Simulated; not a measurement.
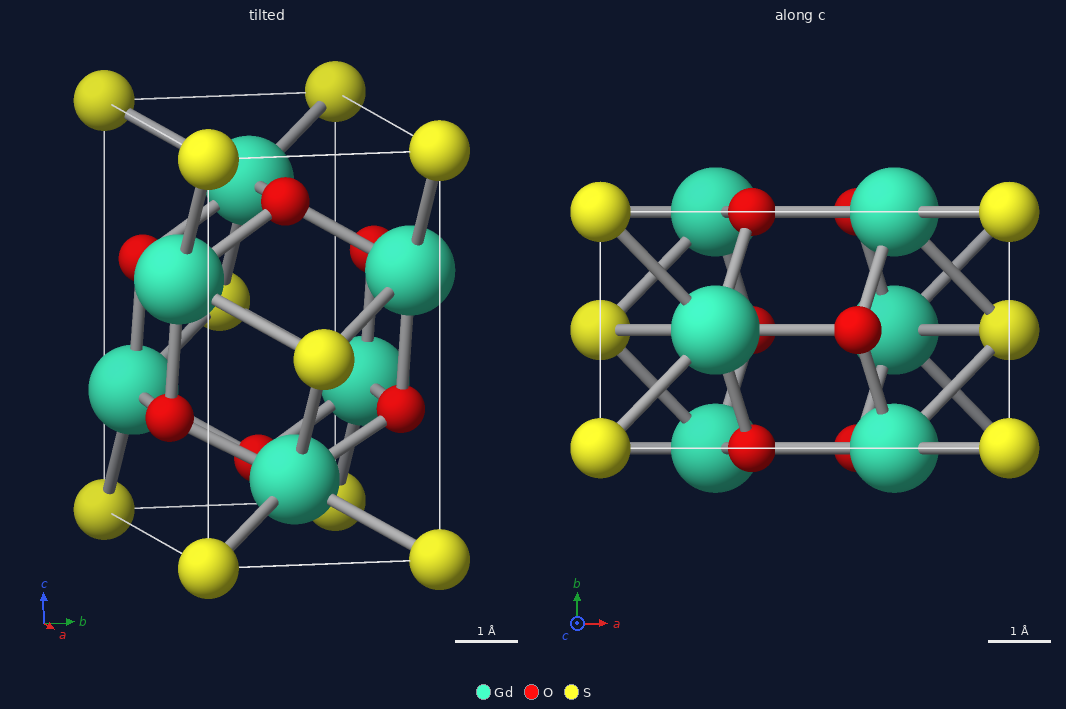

This ball-and-stick model is shown slightly off an axis and along the c axis. Atoms at the boundary of the conventional unit cell (the box) are drawn once for each face, edge or corner they touch. Cell: a = 6.69 Å, b = 3.87 Å, c = 6.70 Å, α = 90.00°, β = 90.00°, γ = 90.00°.

It goes back to a structure type known for this compound. The cell was then strained or its atoms displaced on purpose. It went into a calculation with the program.

Describe the arrangement of the atoms.

Answer. Composition: Gd2SO2. Space group Pm (No. 6), lattice primitive monoclinic. In the cell are 4 Gd, 2 S, 4 O, which makes 2 formula units. The neighbours of Gd are four O and three S (about 2.3 to 2.4 Å to O, 2.9 Å to S). Each O has four Gd in a distorted tetrahedral arrangement at about 2.3 to 2.4 Å. Around each S lie six Gd in a distorted octahedral arrangement at about 2.9 Å. The bonds build a three-dimensional framework.

The numbers come from DFT PBE, scalar-relativistic, plane waves, PAW, using plane waves up to 420 eV, k-points about 0.23 Å⁻¹ apart, Gaussian smearing of 0.05 eV, collinear spins.

Which atoms carry magnetic moments in this run, and how do they order?

Answer. The state reached is antiferromagnetic. Sizes: Gd 6.8 μB; net moment 0.0 μB in the run's cell of 10 atoms.

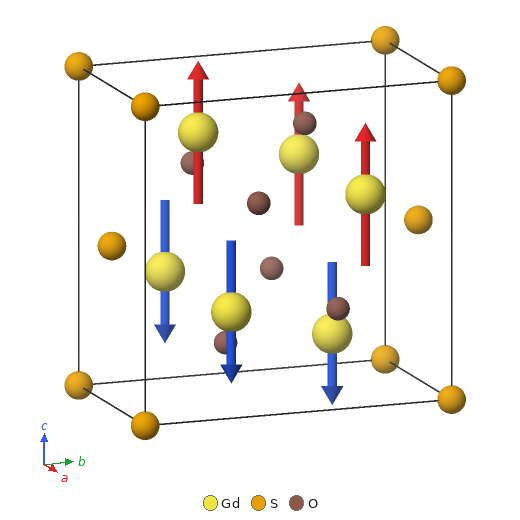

Site moments above 0.25 μB as arrows, small induced ones on non-metal atoms left out (red along the largest or up, blue against, purple across). The run's cell of 10 atoms is drawn in a reduced setting, so axes and origin can differ from the first picture.

Classify it as metallic or gapped, with the value.

Answer. A semiconductor at this level, with a gap of 2.29 eV on the k-mesh.

Is the structure relaxed at this level of theory?

Answer. No. The largest force is 0.99 eV/Å, on O. The pressure is 0.1 GPa, close to zero. The stress isn't hydrostatic: its largest component is 0.7 GPa in size.

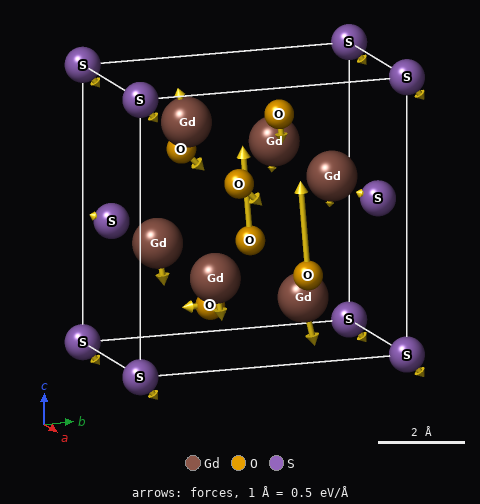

The forces as arrows. The run's cell of 10 atoms is drawn in a reduced setting, so axes and origin can differ from the first picture.

Run time: the PBE single point behind this (10 atoms in its input) took 82 s (wall time) on 4 threads of Arm Neoverse V1, with a peak memory of 1.2 GiB. The command was `dft run input.yaml --threads 4 --pin off --max-ram 8192MiB --backend cpu --events-out ev --progress --plain --runs-dir out`. The host was shared, and the program was a development build.
